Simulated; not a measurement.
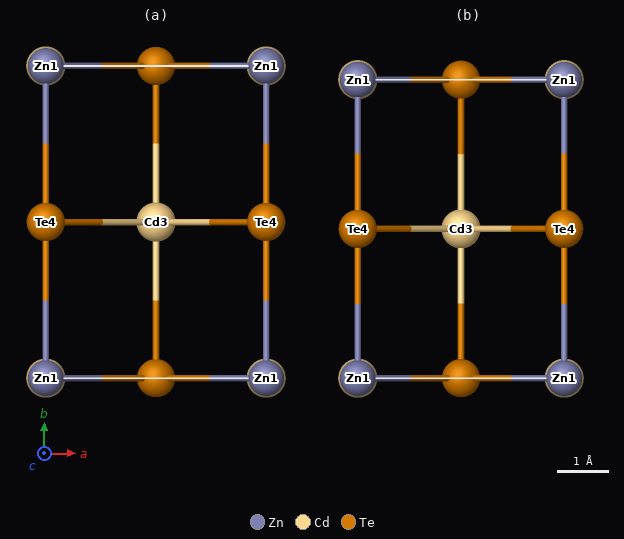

The structure of crystalline ZnCd₂Te₃ (built on the NaPr2Se3-71 type type) before (left) and after (right) a relaxation, at one scale.

The picture is a ball-and-stick view of the conventional cell (2 times the calculation's cell), seen along the c axis. Lengths and directions refer to the drawn axes.

Method: DFT, PBEsol, plane waves, PAW. Settings: plane-wave cutoff 420 eV; k-point mesh 6 × 6 × 6; occupations fermi dirac; smearing width 0.03 eV; no spin polarisation; cell and atoms relaxed; force threshold 0.01 eV/Å; at most 120 steps.

> Describe what moved and what it gained.

The largest moves relative to the cell, 0.13 Å, are those of Te atoms. By element the largest moves are Te 0.13 Å, Cd 0.08 Å. Zn stays in place. The drawn cell changes as follows: a 4.387 → 4.108 Å (−6.4 %), b 6.212 → 5.939 Å (−4.4 %), c 13.293 → 12.578 Å (−5.4 %); the volume changes by −15.3 %. Near-neighbour distances that change, for instance: Te–Zn 3.118 → 2.843 Å, Cd–Te 3.141 → 2.996 Å, Te–Zn 3.106 → 2.970 Å, Cd–Te 3.106 → 2.975 Å. Among the angles between lasting bonds that change: Cd–Te–Cd 178.7° → 173.2°, Te–Cd–Te 178.7° → 173.2°, Te–Zn–Te 89.4° → 92.5°. The space group stays Immm (No. 71). After 5 accepted moves (6 points after the start) the energy has fallen by 117 meV per atom. The largest force component goes from 0.27 to 0.0012 eV/Å. The pressure goes from −6.23 to −0.01 GPa. The SCF was repeated once at an unchanged geometry on a basis and grid sized afresh for the cell, which shifted the energy by 0.9 meV per atom at most.

Cost: the PBEsol relaxation behind this (6 atoms in its input) needed 82 s on 2 threads of Arm Neoverse V2, with a peak memory of 0.8 GiB. Command: `dft run input.yaml --threads 2 --pin off --max-ram 2211MiB --backend cpu --events-out ev --progress --plain --runs-dir out`. The host was shared, and the program was a development build.
